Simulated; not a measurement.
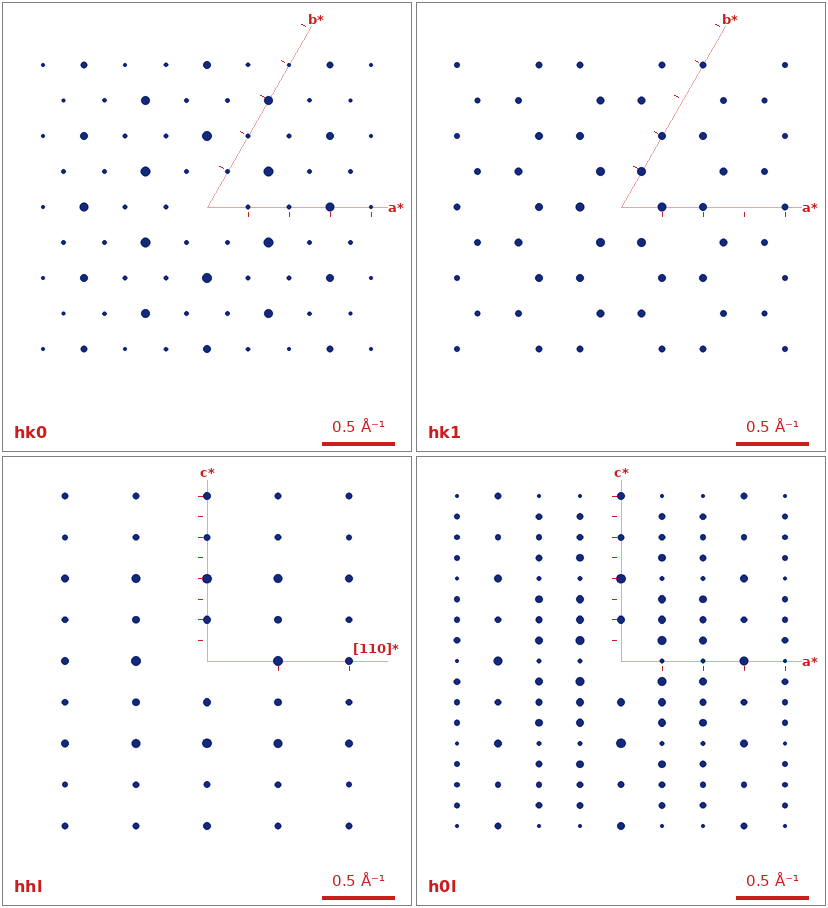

Four undistorted layers of reciprocal space, calculated for a single crystal (X-rays, kinematic |F|², B = 0.5 Å²). Tick marks count the reciprocal lattice steps of the conventional cell along each axis.

The compound is LaS. Structure: coordinates from a relaxation with the program, DFT PBEsol, scalar-relativistic, plane waves, PAW; the starting structure was generated, so it need not be a known form of this composition.

Read the reciprocal cell and give the direct cell.

a* = 0.286, b* = 0.286, c* = 0.144 Å⁻¹, γ* = 60°; the cell is hexagonal with a = 4.04 Å, c = 6.96 Å (hexagonal axes).

List the systematic absences.

Reflections are present only under these conditions. hkl: no condition; hk0: no condition; h0l: no condition; hhl: l = 2n; 00l: l = 2n. The lattice is primitive (P). Further gaps, such as 3 0 1, 0 3 1, 3 0 3, come from atoms on special positions, not from the group's general conditions.

Which space groups fit?

The intensities have Laue symmetry 6/mmm (the hk0 layer shows 6mm, hk1 shows 6mm). With these conditions the candidates are P6_3mc (No. 186), P-62c (No. 190), P6_3/mmc (No. 194). Diffraction geometry alone does not choose among them; the structure has P6_3/mmc.

The PBEsol elastic-constant run behind this (4 atoms in its input) needed 1.9 min of wall time on 4 threads of Arm Neoverse N1. Launch command: `dft run input.yaml --threads 4 --pin off --max-ram 4096MiB --backend cpu --events-out ev --progress --plain --runs-dir out`. The host was shared, so the time is rough. The program was a development build.
